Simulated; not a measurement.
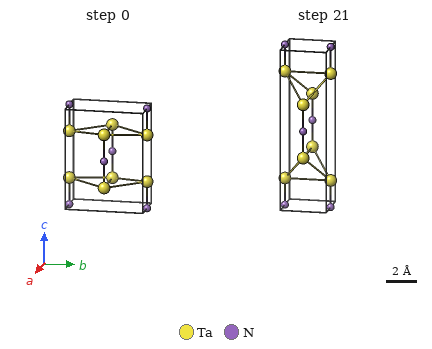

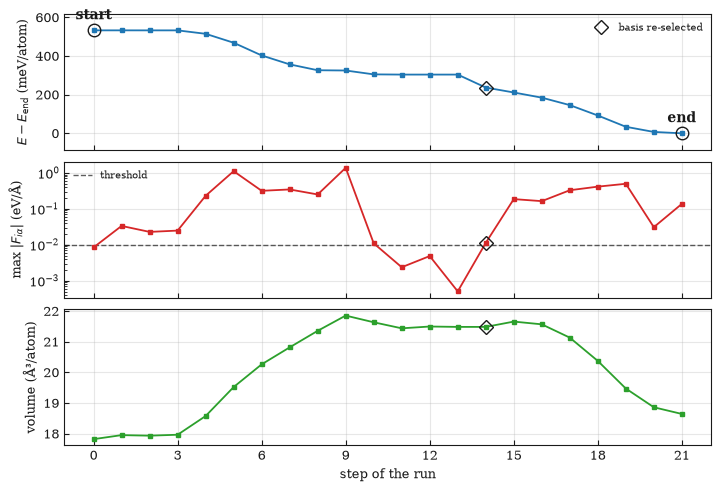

First and last geometry of a relaxation of solid Ta$_{2}$N (a generated structure, set up in Immm), with the history of the run. Style: ball-and-stick. Shown: the conventional cell (2 times the calculation's cell), slightly off an axis. Lengths and directions refer to the drawn axes.

Method: DFT PBE, scalar-relativistic, plane waves, PAW. Settings: plane-wave cutoff 420 eV; k-point mesh 18 × 18 × 18; occupations gaussian; smearing width 0.1 eV; no spin polarisation; cell and atoms relaxed; force threshold 0.01 eV/Å; at most 80 steps.

Did the run converge, and what did it change?

The run was cut off at its time limit before it had confirmed the relaxation, so the last structure need not be the relaxed one. After 20 accepted moves (21 points after the start) the energy has fallen by 533 meV per atom. The largest force component goes from 0.0084 to 0.14 eV/Å. The pressure goes from 0.23 to −0.32 GPa. At 1 point the geometry stayed and the basis and grid were re-selected for the new cell (energy shift of 67.1 meV per atom at most each time). The largest moves relative to the cell, 1.13 Å, are those of Ta atoms. N stays in place. The drawn cell changes as follows: a 2.802 → 3.102 Å (+10.7 %), b 5.418 → 3.190 Å (−41.1 %), c 7.044 → 11.303 Å (+60.5 %); the volume changes by +4.6 %. Among the contacts that change: Ta–Ta 3.291 → 7.542 Å, Ta–Ta 5.418 → 3.190 Å, Ta–Ta 2.802 → 3.102 Å, Ta–Ta 3.058 → 2.920 Å. The space group stays Immm (No. 71).

```csv
step,"E − E(0), meV/atom","largest force component, eV/Å","pressure, GPa","volume, Å³/atom",note
0,0.00,0.0084,0.23,17.823,
1,0.05,0.0335,-0.35,17.954,
2,-0.06,0.0228,-0.09,17.936,
3,-0.06,0.0248,-0.01,17.966,
4,-17.80,0.2308,2.26,18.577,
5,-64.04,1.1159,6.99,19.521,
6,-129.79,0.3173,3.26,20.262,
7,-176.04,0.3464,2.59,20.816,
8,-206.40,0.2511,-0.18,21.356,
9,-207.74,1.3843,1.62,21.852,
10,-227.76,0.0110,-0.55,21.634,
11,-228.89,0.0024,0.26,21.437,
12,-228.87,0.0049,-0.07,21.496,
13,-228.89,0.0005,0.00,21.483,
14,-295.95,0.0113,2.51,21.483,"same geometry, new basis"
15,-321.51,0.1865,1.38,21.656,
16,-348.27,0.1637,0.05,21.567,
17,-386.86,0.3291,-0.66,21.133,
18,-440.59,0.4146,-0.48,20.374,
19,-498.97,0.4977,0.39,19.474,
20,-525.73,0.0309,0.04,18.863,
21,-532.88,0.1373,-0.32,18.644,
```

The PBE cell relaxation behind this (3 atoms in its input) was stopped at its time limit after 23 min of wall time on one thread of Intel Xeon Platinum 8259CL (Skylake/Cascade Lake), with a peak memory of 1.2 GiB. Command: `dft run input.yaml --threads 1 --pin off --max-ram 2560MiB --backend cpu --events-out ev --progress --plain --runs-dir out`. The host was shared, and the program was a development build.
